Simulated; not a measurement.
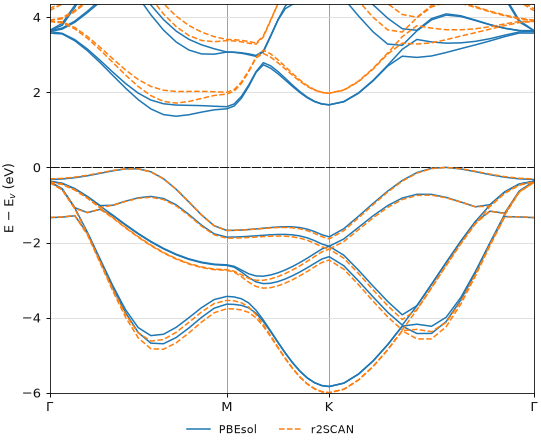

Band structures of P (sheet), 4 atoms in the cell, by two methods on the same cell. Each is counted from its own valence-band top.

What changes from one method to the other?

Answer. PBEsol gives a gap of 1.36 eV along the path and r2SCAN gives a gap of 1.71 eV along the path. Over the top 3 filled bands the two differ by 0.05 eV on average.

Settings. PBEsol: DFT PBEsol, scalar-relativistic, plane waves, PAW, no spin polarisation, 9×9×1 k mesh, 420 eV cutoff. r2SCAN: DFT r2SCAN, scalar-relativistic, plane waves, PAW, no spin polarisation, 9×9×1 k mesh, 500 eV cutoff, Gaussian smearing of 0.02 eV.

The structure is an invented one, so it need not be a known or stable phase.

Wall times with 4 atoms in the input: PBEsol single point, 60 s; r2SCAN single point, 89 s. They ran on one thread of Arm Neoverse V1. This isn't a like-for-like benchmark. The hosts were shared with other jobs. The program was a development build.
